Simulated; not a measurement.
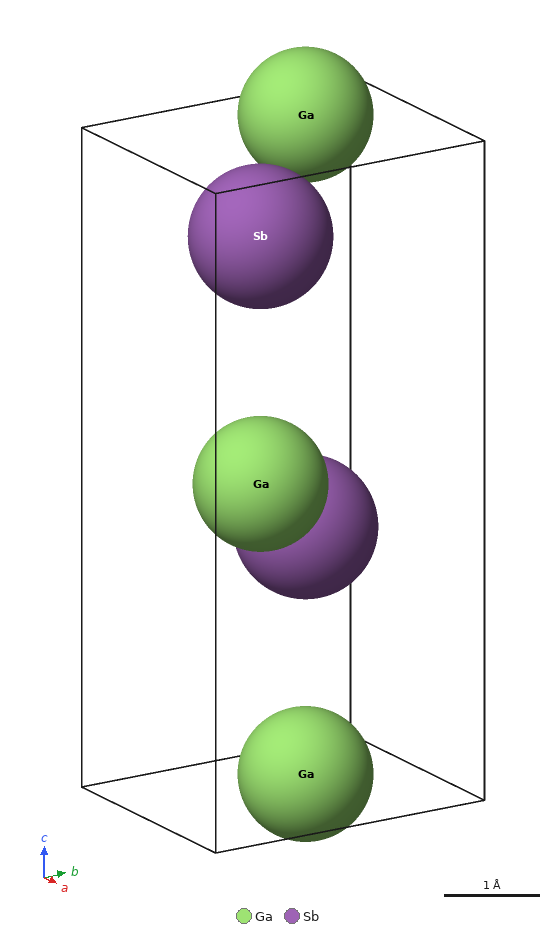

Drawn in the spheres-only manner and seen slightly off an axis. One conventional unit cell is framed, with atoms on its boundary repeated.

GaSb, wurtzite, space group P6_3mc (No. 186), a = 4.324 Å, b = 4.324 Å, c = 7.049 Å, α = 90.00°, β = 90.00°, γ = 120.00°. It goes back to a structure type filled with these elements by a generator (whether the compound takes this form wasn't checked). The cell was then strained or its atoms displaced on purpose. The program was used for an electronic-structure calculation on it.

This one geometry was computed with an electronic-structure code (DFT, plane waves, PAW) at four levels of theory: HSE06, PBE, r2SCAN and r2SCAN with spin-orbit coupling. It was relaxed with r2SCAN and then strained.

Q: Which level gives the highest pressure at this volume, and what does that say about its equilibrium volume?

A: Highest: PBE (2.5 GPa), which points to the largest equilibrium volume. Lowest, with the smallest volume: HSE06 (0.7 GPa), r2SCAN (0.6 GPa) and r2SCAN with spin-orbit coupling (0.6 GPa). Levels within 0.5 GPa of each other can't be told apart.

Q: How does the band gap change with the level of theory?

A: PBE: a gap of 0.05 eV, direct; r2SCAN with spin-orbit coupling: a gap of 0.11 eV, direct; r2SCAN: a gap of 0.34 eV, direct; HSE06: a gap of 0.63 eV, direct.

Q: Collect the results in a table.

A:
| level | cutoff (eV) | k-mesh of the run's cell | gap (eV) | pressure (GPa) |
| --- | --- | --- | --- | --- |
| HSE06 | 420 | 6×6×4 | 0.63 | 0.7 |
| PBE | 420 | 12×12×4 | 0.05 | 2.5 |
| r2SCAN | 500 | 12×12×4 | 0.34 | 0.6 |
| r2SCAN with spin-orbit coupling | 500 | 12×12×4 | 0.11 | 0.6 |

Gaps are taken on the k-mesh, the band path or extra points of each run.

Run times: 4 timed runs behind this (inputs of 4 atoms) took 7.6 to 52 s of wall time each, on 2 threads of AMD EPYC 7R13 (Zen 3), plus one NVIDIA H100 GPU for 2 of the runs. Of these: PBE single point, 7.6 s on 2 threads; r2SCAN single point, 16 s on 2 threads; HSE06 single point, 52 s on one NVIDIA H100 GPU, with 2 threads. The times give a sense of scale, and aren't a controlled comparison. The hosts were shared, and the program was a development build.
